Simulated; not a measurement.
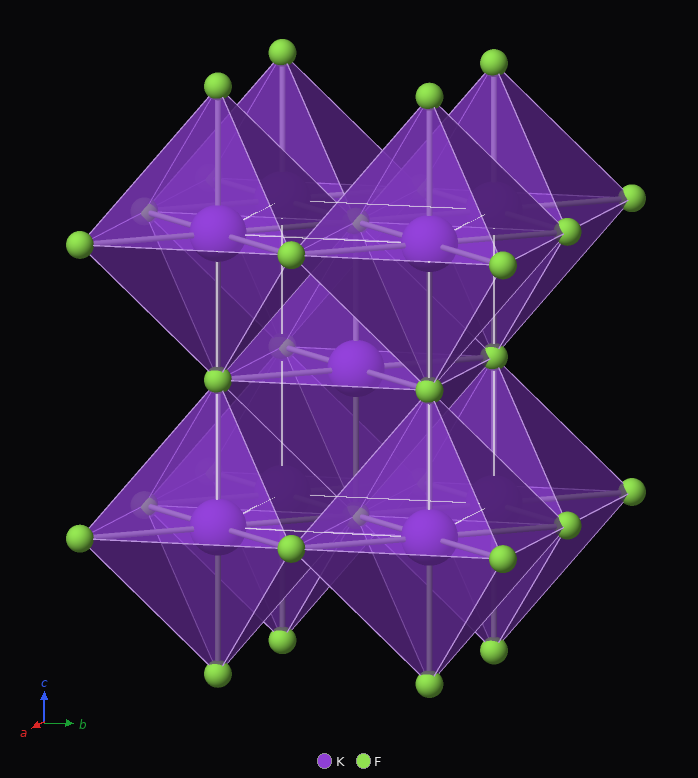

Structure drawing (polyhedral), viewed slightly off an axis. Atoms at the boundary of the conventional unit cell (the box) are drawn once for each face, edge or corner they touch. A few atoms beyond the faces are included.

KF, space group I4/mmm (No. 139), a = 3.760 Å, b = 3.760 Å, c = 5.058 Å, α = 90.00°, β = 90.00°, γ = 90.00°. Provenance: a structure type filled with these elements by a generator (whether the compound takes this form wasn't checked). The cell was then strained or its atoms displaced on purpose. It went into a calculation with the program.

This one geometry was computed with an electronic-structure code (DFT, plane waves, PAW) at three levels of theory: PBE, r2SCAN and HSE06. It was relaxed with r2SCAN and then strained.

Which level gives the highest pressure at this volume, and what does that say about its equilibrium volume?

Answer. Highest: PBE (4.3 GPa), which points to the largest equilibrium volume. Lowest, with the smallest volume: r2SCAN (2.3 GPa). Levels within 0.5 GPa of each other can't be told apart.

How does the band gap change with the level of theory?

Answer. PBE: a gap of 6.44 eV, direct; r2SCAN: a gap of 7.09 eV, direct; HSE06: a gap of 8.47 eV, direct.

Collect the results in a table.

Answer.
| level | cutoff (eV) | k-mesh of the run's cell | gap (eV) | pressure (GPa) |
| --- | --- | --- | --- | --- |
| PBE | 420 | 8×8×8 | 6.44 | 4.3 |
| r2SCAN | 500 | 8×8×8 | 7.09 | 2.3 |
| HSE06 | 420 | 6×6×6 | 8.47 | 3.3 |

Gaps are taken on the k-mesh, the band path or extra points of each run.

Wall-clock times with 2 atoms in the input: PBE single point, 1.1 s; r2SCAN single point, 2.5 s; HSE06 single point, 23 s. They ran on 4 threads (processor not recorded). Launch command: `dft run input.yaml --threads 4 --pin off --max-ram 3686MiB --backend cpu --events-out ev --progress --plain --runs-dir out`. Each time covers all that its run computed. The program was a development build.
